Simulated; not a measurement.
# Al5InSb6: what the fields show

```xyz
12
Lattice="4.4497 0.0000 0.0000 0.0000 4.4497 0.0000 0.0000 0.0000 18.8575" Properties=species:S:1:pos:R:3 pbc="T T T"
Al    0.0000    0.0000   15.5867
Al    2.2249    2.2249   12.5063
Al    0.0000    0.0000    9.4287
Al    2.2249    2.2249    6.3512
Al    0.0000    0.0000    3.2708
In    2.2249    2.2249    0.0000
Sb    2.2249    0.0000   14.0456
Sb    0.0000    2.2249   10.9673
Sb    2.2249    0.0000    7.8902
Sb    0.0000    2.2249    4.8119
Sb    2.2249    0.0000    1.7496
Sb    0.0000    2.2249   17.1079
```

Space group P-4m2; a structure generated by program, which may or may not match a known phase.

Computed with an electronic-structure code, DFT PBE, scalar-relativistic, plane waves, PAW.

Core electrons are frozen (PAW), and the valence fields are smoothed inside the atomic spheres.

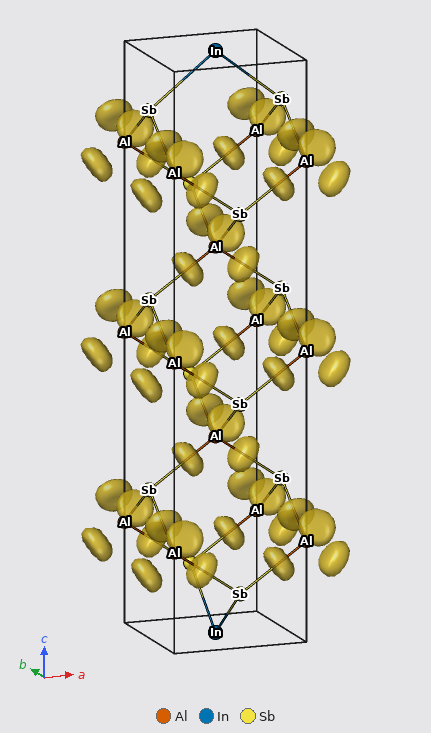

Figure 1. Isosurface of the electron localisation function at 0.8 (yellow), seen slightly off an axis. Only the valence region is drawn (cores and ρ < 0.01 e/Å³ removed). Sticks mark near contacts.

> Identify the bonds, lone pairs and shells in this picture.

The surface consists of 20 regions between bonded Al–Sb atoms (shared pairs), counted in one cell of 12 atoms. Regions shared between cells count once. Along the contacts the grid gives the following. Al–Sb (2.70 Å): the ELF peaks at about 0.90 between the atoms, as expected for localised, covalent bonding. In–Sb (2.83 Å): the ELF peaks at about 0.65 between the atoms.

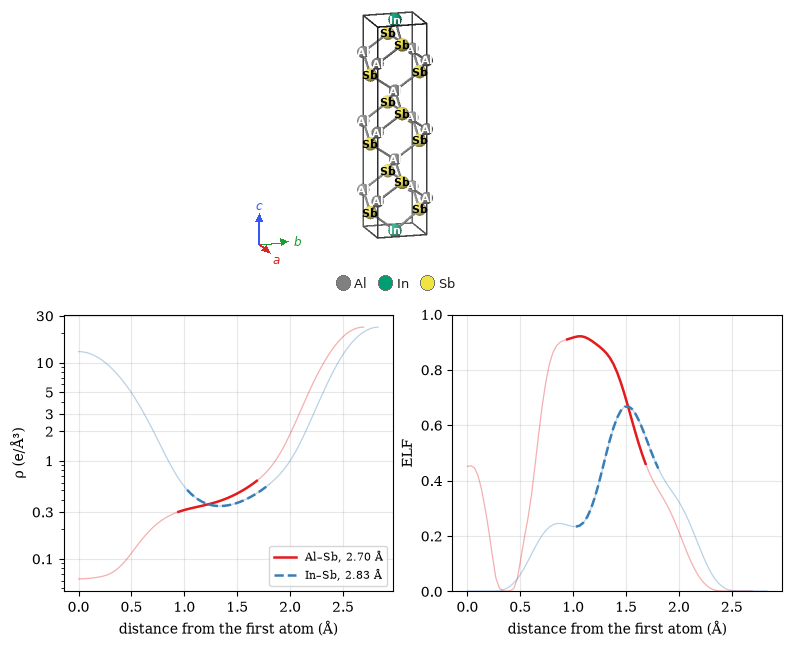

Figure 2. Valence pseudo-density and ELF along straight lines between neighbouring atoms. Thin, pale parts lie inside the atomic spheres. The structure is drawn too.

> What can be read from the curves?

Al–Sb (2.70 Å): ρ is about 0.39 e/Å³ halfway; the ELF peaks at about 0.90 between the atoms; localised, covalent bonding.
In–Sb (2.83 Å): ρ at the midpoint is about 0.35 e/Å³; the ELF peaks at about 0.65 between the atoms.

> Does the calculation make it a metal, or give it a gap?

It is gapped, with a Kohn–Sham gap of 0.88 eV on the k-point mesh (the band edges may lie off the mesh, which would make the gap smaller).

Time and hardware: the PBE cell relaxation behind this (12 atoms in its input) took 3.4 min of wall time on one thread of Intel Xeon Platinum 8259CL (Skylake/Cascade Lake), with a peak memory of 0.8 GiB. Launch command: `dft run input.yaml --threads 1 --pin off --max-ram 2560MiB --backend cpu --events-out ev --progress --plain --runs-dir out`. The host was shared, so the time is rough. The program was a development build.
